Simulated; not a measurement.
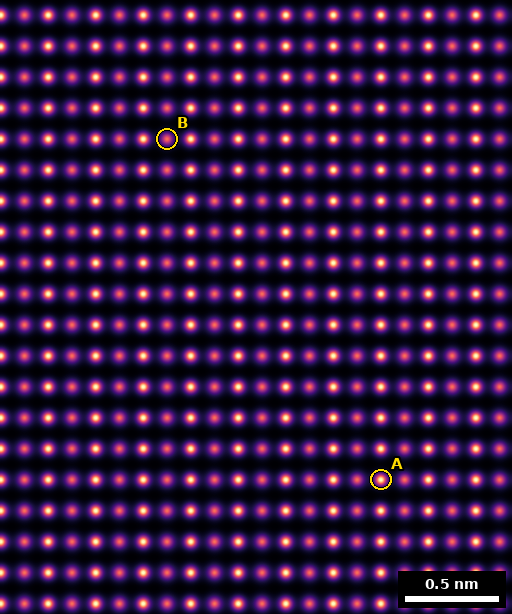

Projected-potential map of CoS (P6_3/mmc, No. 194) along [210]. Computed as the sum of neutral-atom potentials (tabulated electron scattering factors, B = 0.8 Å²) projected along the beam and smoothed by 0.25 Å; brighter is more positive. Structure: the end point of a relaxation with DFT PBE, scalar-relativistic, plane waves, PAW; the starting structure was generated, so it need not be a known form of this composition.

```cif
data_structure
_symmetry_space_group_name_H-M 'P 1'
_symmetry_Int_Tables_number 1
_cell_length_a 3.3467
_cell_length_b 3.3467
_cell_length_c 5.1342
_cell_angle_alpha 90.000
_cell_angle_beta 90.000
_cell_angle_gamma 120.000
_cell_volume 49.80
loop_
_atom_site_label
_atom_site_type_symbol
_atom_site_fract_x
_atom_site_fract_y
_atom_site_fract_z
_atom_site_occupancy
Co1 Co 0.00000 0.00000 0.00000 1
S1 S 0.33333 0.66667 0.25000 1
Co2 Co 0.00000 0.00000 0.50000 1
S2 S 0.66667 0.33333 0.75000 1
```

### What lies under each ring?

A: Co (1 Co per 5.80 Å along the beam; the brightest kind). B: S (1 S per 5.80 Å along the beam; about 70 % of the brightest peak). Brightness is counted from the darkest point of the image.

A run of the PBE cell relaxation behind this (4 atoms in its input) needed 11 s of wall time on 2 threads of Intel Xeon 6975P-C (Granite Rapids). The command was `dft run input.yaml --threads 2 --pin off --max-ram 4096MiB --backend cpu --events-out ev --progress --plain --runs-dir out`. The host was shared, and the program was a development build.
